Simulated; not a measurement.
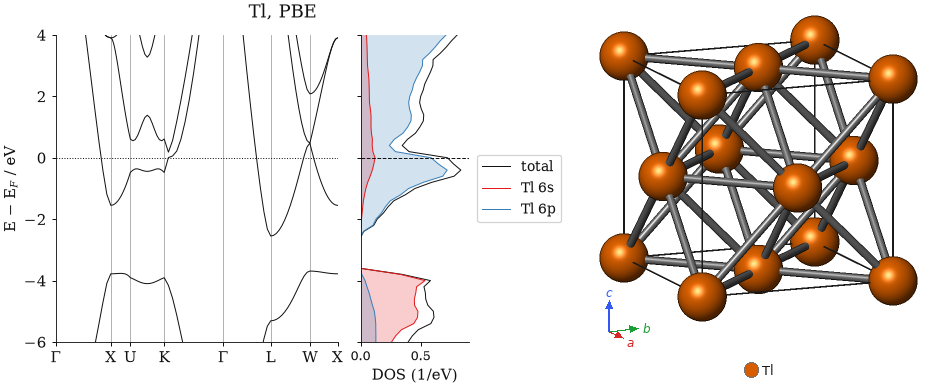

Band structure and density of states, beside the structure. Energies are counted from the Fermi level. The path runs straight from each named point to the next. The partial curves are projected on atomic shells.

The material is Tl, space group Fm-3m (No. 225), 1 atom in the cell.

DFT, PBE, all-electron LAPW, scalar-relativistic, no spin polarisation, 14×14×14 k mesh, Fermi-Dirac smearing of 0.08 eV.

Question: Metal, semiconductor or insulator?

Answer: A metal: 1 band crosses the Fermi level along this path.

Question: What is the density of states at the Fermi level?

Answer: The density of states at the Fermi level isn't well fixed here: it changes fast, and within 0.3 eV it runs from 0.38 to 0.8 per eV and cell.

Question: On which lines of the path do bands cross the Fermi level?

Answer: Bands cross the Fermi level on Γ–X, K–Γ, Γ–L, L–W and W–X, and not on X–U and U–K.

Question: What carries the states at the Fermi level?

Answer: By projected weight, the states within 0.3 eV of the Fermi level are Tl 6p (80 %) and Tl 6s (20 %).

Spin-orbit coupling is left out, which matters for Tl.

The run behind this took 35 s (wall time) on one thread of Arm Neoverse N1. The command was `dft run input.yaml --threads 1 --pin off --max-ram 2048MiB --backend cpu --events-out ev --progress --plain --runs-dir out`. The host was shared, so the time is rough. The program was a development build.
